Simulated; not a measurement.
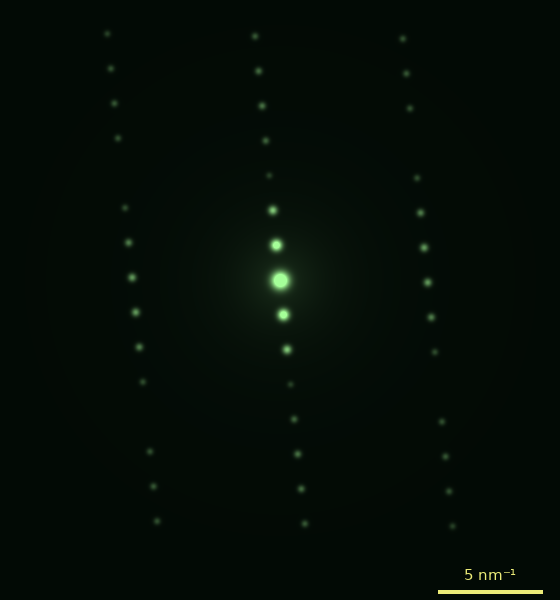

Computed electron diffraction pattern, 200 kV, single scattering only, B = 0.5 Å².

Phase: B, space group Cmcm (No. 63), a = 1.618 Å, b = 11.852 Å, c = 2.902 Å. Structure: the input geometry of an electronic-structure calculation (not necessarily at equilibrium); the starting structure was generated, so it need not be a known form of this composition.

### Which low-index zone axis gives this pattern?

The spots form a centred rectangular net whose two shortest vectors correspond to d = 5.93 Å and 1.40 Å, 83.2° apart. They index as 0 2 0 and 1 1 -1, so the zone axis is ±[101] (or an equivalent direction of <101>).

### Which reflections of this zone are missing, and why?

The lattice centring (C) removes all reflections that break h + k = 2n; reflections such as 1 -7 -1, 1 7 -1 are allowed by the space group alone, but for these atoms absent or too weak to see.

### List the strongest reflections.

Strongest reflections with d > 0.80 Å, one of each family (|F|² from tabulated Gaussian fits of the electron scattering factors, times a small damping for the curvature of the Ewald sphere):

| hkl | d (Å) | I (strongest = 100) |
| --- | --- | --- |
| 0 2 0 | 5.926 | 100 |
| 0 4 0 | 2.963 | 18 |
| 1 1 -1 | 1.403 | 7 |
| 1 3 -1 | 1.331 | 3 |
| 0 10 0 | 1.185 | 2 |
| 0 12 0 | 0.988 | 2 |

Timing: the run behind this (2 atoms in its input) took 22 s of wall time on 2 threads of Arm Neoverse V2. The host was shared with other jobs. The program was a development build.
